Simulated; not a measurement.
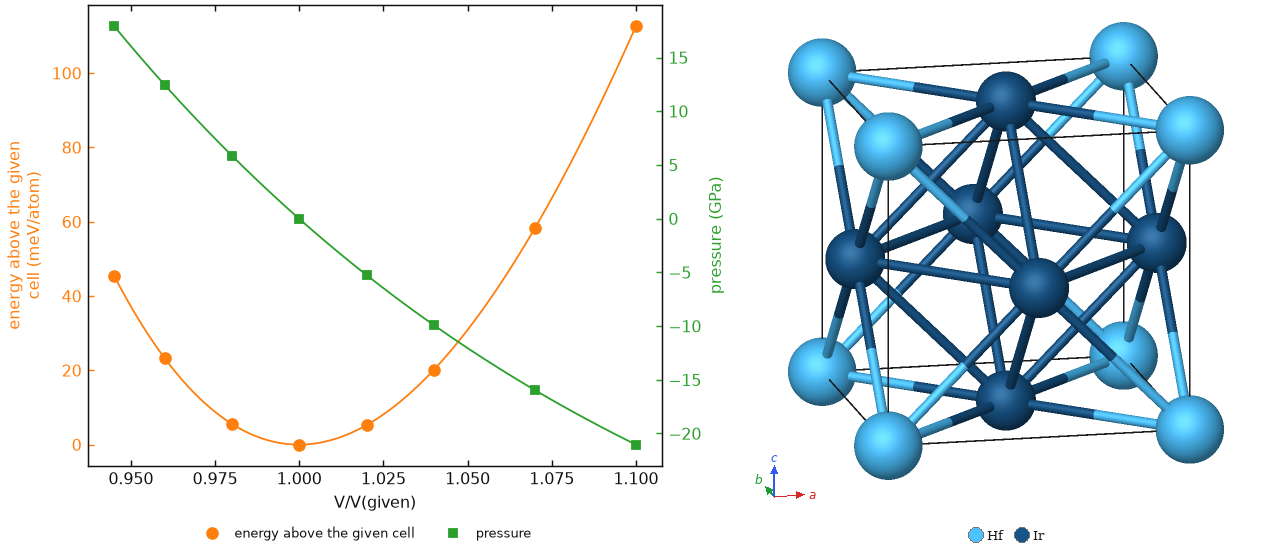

The figure shows the energy above the given cell and pressure against V/V(given) for HfIr₃, space group Pm-3m (No. 221) (cell built by us, not taken from a database). The conventional cell is drawn beside the plot.

Cell as given: a = 3.968 Å, b = 3.968 Å, c = 3.968 Å, α = 90.00°, β = 90.00°, γ = 90.00°; 4 atoms.

Calculation: plane-wave density functional theory, PAW datasets, Gaussian smearing 0.05 eV: equation of state, the given cell scaled in volume with shape and atoms relaxed at each volume (as far as symmetry leaves them free); third-order Birch-Murnaghan fit. Level: PBE, no spin polarisation.

```json
{"setting": "PAW set", "value": "soft_2"}
{"setting": "wave cutoff", "value": "420 eV"}
{"setting": "k mesh", "value": "8×8×8"}
```

V(given) is 15.62 Å³/atom.

### How stiff is the solid, and where is its volume at rest?

A third-order Birch–Murnaghan fit gives V0 = 15.62 Å³/atom, B0 = 277 GPa and B′ = 4.8.

### What does the pressure do across the range?

It falls from 17.9 GPa at V/V(given) 0.945 to −21.0 GPa at 1.100, and changes sign near 1.000.

The computed values:

```csv
V/V(given),energy above the given cell (meV/atom),pressure (GPa)
0.945,45,17.9
0.960,23,12.5
0.980,6,5.9
1.000,0,0.0
1.020,5,-5.3
1.040,20,-9.9
1.070,58,-16.0
1.100,113,-21.0
```

Time and hardware: 8 of the runs behind this (PBE single point; inputs of 4 atoms) took 2.6 to 24 s of wall time each (median 2.8 s), on 2 threads of Arm Neoverse V2. Launch command: `dft run input.yaml --threads 2 --pin off --max-ram 2662MiB --backend cpu --events-out ev --progress --plain --runs-dir out`. The hosts were shared, so the times are rough. The program was a development build.
